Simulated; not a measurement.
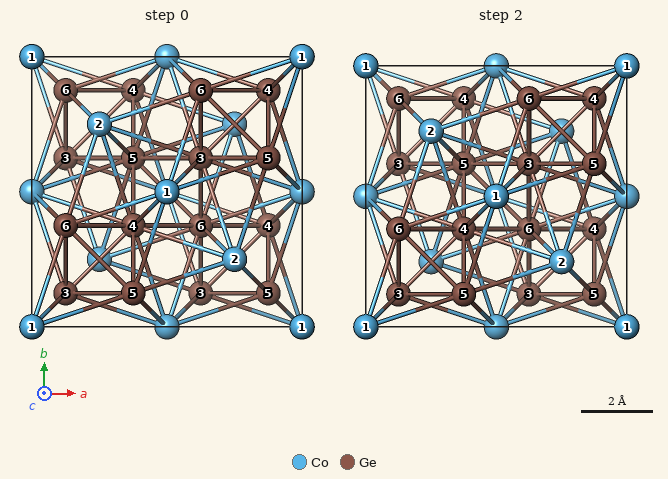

The structure of solid CoGe2 (a generated structure, set up in Fd-3m) (coarse preliminary run) before (left) and after (right) a relaxation, at one scale.

The picture is a ball-and-stick view of the conventional cell (4 times the calculation's cell), seen along the c axis. Lengths and directions refer to the drawn axes.

Level of theory: DFT PBE, scalar-relativistic, plane waves, PAW. (plane-wave cutoff 420 eV; k-point mesh 4 × 4 × 4; occupations gaussian; smearing width 0.1 eV; collinear spin; cell and atoms relaxed; force threshold 0.04 eV/Å; at most 70 steps)

Q: Describe what moved and what it gained.

A: Over 1 accepted move (2 points after the start) the energy falls by 39.5 meV per atom. All forces vanish by symmetry, so only the cell relaxes. Pressure: −6.19 GPa at the start and 0.08 GPa at the end. At 1 point the geometry stayed and the basis and grid were re-selected for the new cell (energy shift of 0.7 meV per atom at most each time). No atom moves by more than 0.005 Å relative to the cell. The volume changes by −9.9 %, with a = b = c 7.685 → 7.423 Å (−3.4 %). Some distances before and after: Co1–Ge3 3.186 → 3.077 Å, Ge3–Ge4 2.717 → 2.624 Å. The space group stays Fd-3m (No. 227).

Time and hardware: the PBE cell relaxation behind this (6 atoms in its input) took 24 s (wall time) on one thread of Intel Xeon at 2.7 GHz, with a peak memory of 0.5 GiB. Launch command: `dft run input.yaml --threads 1 --pin off --max-ram 2560MiB --backend cpu --events-out ev --progress --plain --runs-dir out`. The host was shared, and the program was a development build.
